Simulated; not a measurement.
# Calculations on K16H

**1. Relaxation**

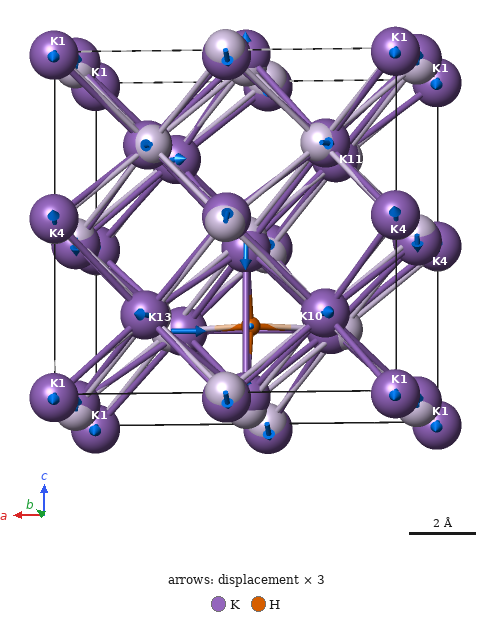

This is a relaxation of a defect cell of composition K16H. The starting structure is drawn faded, the final one solid; blue arrows show the displacements, 3 times their true length.

The picture is a ball-and-stick view of the cell of the calculation, seen from a free direction.

It is an interstitial H in bcc K. The run was meant to prepare an end point of a later path (interstitial hop) calculation, from a guessed geometry; whether the relaxed structure still is that end point isn't judged here.

Method: DFT PBE, scalar-relativistic, plane waves, PAW.

Input file:
```yaml
crystal:
  lattice:
    - [10.46, 0.0, 0.0]
    - [0.0, 10.46, 0.0]
    - [0.0, 0.0, 10.46]
  atoms:
    - { symbol: K, position: [0.0, 0.0, 0.0] }
    - { symbol: K, position: [0.5, 0.0, 0.0] }
    - { symbol: K, position: [0.0, 0.5, 0.0] }
    - { symbol: K, position: [0.0, 0.0, 0.5] }
    - { symbol: K, position: [0.25, 0.25, 0.25] }
    - { symbol: K, position: [0.5, 0.5, 0.0] }
    - { symbol: K, position: [0.5, 0.0, 0.5] }
    - { symbol: K, position: [0.75, 0.25, 0.25] }
    - { symbol: K, position: [0.0, 0.5, 0.5] }
    - { symbol: K, position: [0.25, 0.75, 0.25] }
    - { symbol: K, position: [0.25, 0.25, 0.75] }
    - { symbol: K, position: [0.5, 0.5, 0.5] }
    - { symbol: K, position: [0.75, 0.75, 0.25] }
    - { symbol: K, position: [0.75, 0.25, 0.75] }
    - { symbol: K, position: [0.25, 0.75, 0.75] }
    - { symbol: K, position: [0.75, 0.75, 0.75] }
    - { symbol: H, position: [0.503155, 0.3713806, 0.2526344] }
basis:
  ecutwfc: 420.0
kpoints:
  mp_grid: { grid: [2, 2, 2] }
hamiltonian:
  xc: pbe
scf:
  occupations: { method: gaussian, width: 0.05 }
  lower_state_search: "off"
relax:
  f_tol: 0.03
  max_steps: 60
  adjacent_minimum: "off"
```

Command:
```bash
dft run input.yaml --threads 4 --pin off --max-ram 10240MiB --backend cpu --events-out ev --progress --plain --runs-dir out
```

> Atoms of which element are displaced furthest, and by how much?

Potassium: up to 0.36 Å, against 0.06 Å for hydrogen.

> What did the optimiser do to the structure, and how much energy did it gain?

After 5 accepted moves (7 points after the start) the energy has fallen by 0.148 eV per cell of the calculation. The largest force component goes from 0.2 to 0.028 eV/Å. 2 steps only repeated the SCF at the same geometry. The forces were under the threshold at step 2 (counted from 0), but the run went on from there. The atom that moves furthest is K8 (0.36 Å roughly along −a). By element the largest moves are K 0.36 Å, H 0.06 Å. The cell doesn't change. Near-neighbour distances that change, for instance: K5–K8 5.230 → 4.530 Å, K6–K12 5.230 → 4.536 Å, K5–K12 4.529 → 4.202 Å, K6–H17 2.965 → 2.640 Å. Among the angles between lasting bonds that change: K8–H17–K12 102.8° → 105.9°.

**2. Relaxation**

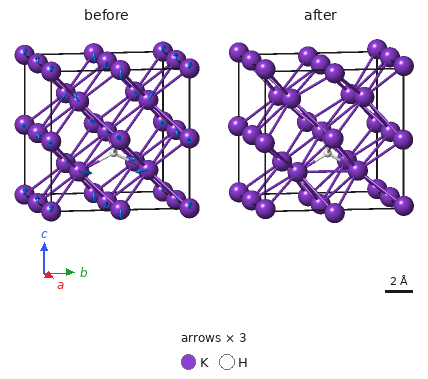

The structure of a defect cell of composition K16H before (left) and after (right) a relaxation, at one scale. The blue arrows give the displacements, 3 times their true length.

Style: ball-and-stick. Shown: the cell of the calculation, reduced to other axes, slightly off an axis. Lengths and directions refer to the drawn axes.

It is an interstitial H in bcc K. The run was meant to prepare an end point of a later path (interstitial hop) calculation, from a guessed geometry; whether the relaxed structure still is that end point isn't judged here.

Computed with DFT PBE, scalar-relativistic, plane waves, PAW. (plane-wave cutoff 420 eV; k-point mesh 2 × 2 × 2; occupations gaussian; smearing width 0.05 eV; no spin polarisation; atoms relaxed in a fixed cell; force threshold 0.03 eV/Å; at most 60 steps)

Summarise the run.

Answer. The largest moves, 0.34 Å, are those of K atoms. By element the largest moves are K 0.34 Å, H 0.02 Å. The cell doesn't change. Near-neighbour distances that change, for instance: K–K 5.230 → 4.553 Å, K–K 4.529 → 4.211 Å, H–K 2.940 → 2.654 Å, H–K 2.920 → 2.645 Å. Among the angles between lasting bonds that change: K–H–K 102.5° → 105.8°. Over 5 accepted moves (7 points after the start) the energy falls by 0.148 eV per cell of the calculation. Largest force component: 0.2 eV/Å at the start, 0.025 eV/Å at the end. 2 steps only repeated the SCF at the same geometry. The forces were under the threshold at step 2 (counted from 0), but the run went on from there. Cost: 43 s on 4 threads of Intel(R) Xeon(R) Platinum 8488C (Sapphire Rapids) (shared host), peak memory 2.4 GiB.

**3. Path**

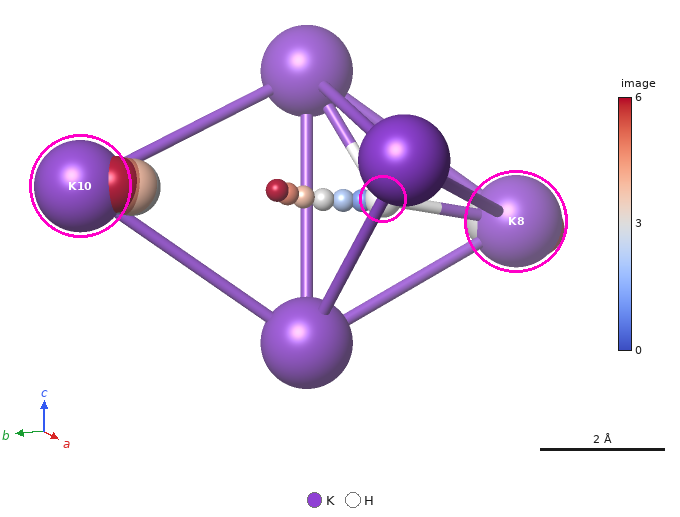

A nudged-elastic-band calculation for K with an interstitial H (17 atoms in the cell). Images are numbered from 0 (start) to 6 (end). The start is drawn whole; smaller spheres mark the moving atoms (K, H) in the later images, joined by lines and coloured by the number of the image. A ball-and-stick model of the atoms within 3.9 Å of the middle of the path, seen from a free direction. The atoms that move most are ringed. Bonds to atoms that aren't drawn are left out.

All numbers below come from DFT PBE, scalar-relativistic, plane waves, PAW. Run with plane-wave cutoff 420 eV; k-point mesh 2 × 2 × 2; Gaussian smearing 0.05 eV; 5 movable images; climbing image; force threshold 0.05 eV/Å; iteration limit 80; optimiser L-BFGS; starting path by straight interpolation.

> Describe the path and its energy.

The H atom travels furthest, 1.86 Å from end to end, along [−1 1 0], on a path that bends up to 0.38 Å away from the straight line. At the highest image its nearest neighbour (K) is 2.72 Å away, against 2.63 Å at the start, and the surrounding atoms stand up to 0.59 Å off the mean of their end positions. The barrier is about 0.060 eV in both directions, with image 3 at the top; the ends have nearly the same energy. The band converged in 31 iterations. The climbing image converged on the top of the path. A check of its curvatures didn't confirm a first-order saddle.
